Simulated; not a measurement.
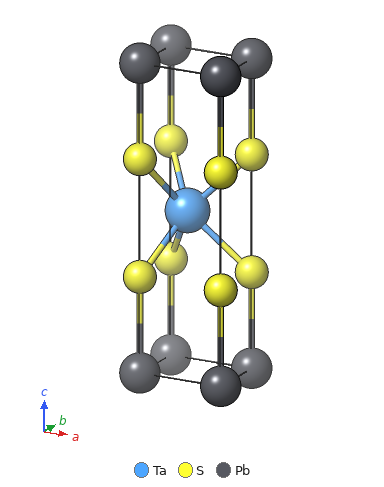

Crystal structure, ball-and-stick style, seen slightly off an axis. Atoms at the boundary of the simulation cell (the box) are drawn once for each face, edge or corner they touch.

```
CELL_PARAMETERS angstrom
3.34397 0.00000 0.00000
-1.67198 2.89596 0.00000
0.00000 0.00000 9.08898
ATOMIC_POSITIONS crystal
Ta 0.33330 0.66670 0.50000
S 0.00000 0.00000 0.31000
S 0.00000 0.00000 0.69000
Pb 0.00000 0.00000 0.00000
```

Run with DFT, PAW plane waves, PBE0, spin-orbit and these settings: wavefunction cutoff 420 eV, k-points on a 4×4×1 grid, Fermi-Dirac smearing of 0.1 eV, no moments seeded, so the run stays non-magnetic, spinor wavefunctions.

### List the Bader charges.

Ta +1.59 e; Pb +0.43 e; S -1.01 e.

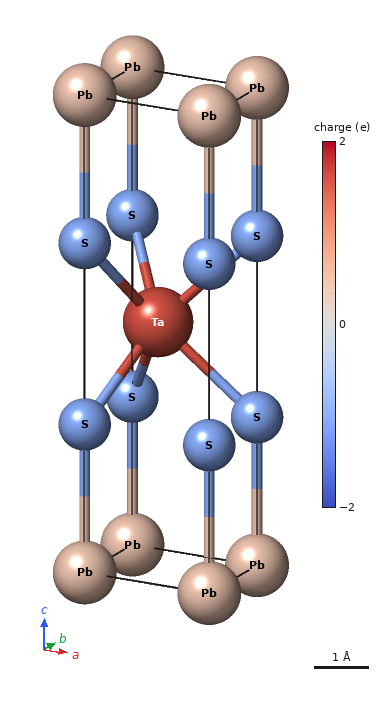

The atoms coloured by those charges.

Where the cell comes from: a generated cell, made by putting these elements into a known structure type (the compound may or may not exist in this form). No relaxation was applied. An electronic-structure calculation with the program was run on it.

At this level of theory the cell isn't at rest (stretched, at -8 GPa and force components up to 2.8 eV/Å), so its distances can differ from those at equilibrium, the more so the softer the solid.

The run behind this (4 atoms in its input) took 2.9 min (wall time) on 2 threads (processor not recorded). The program was a development build.
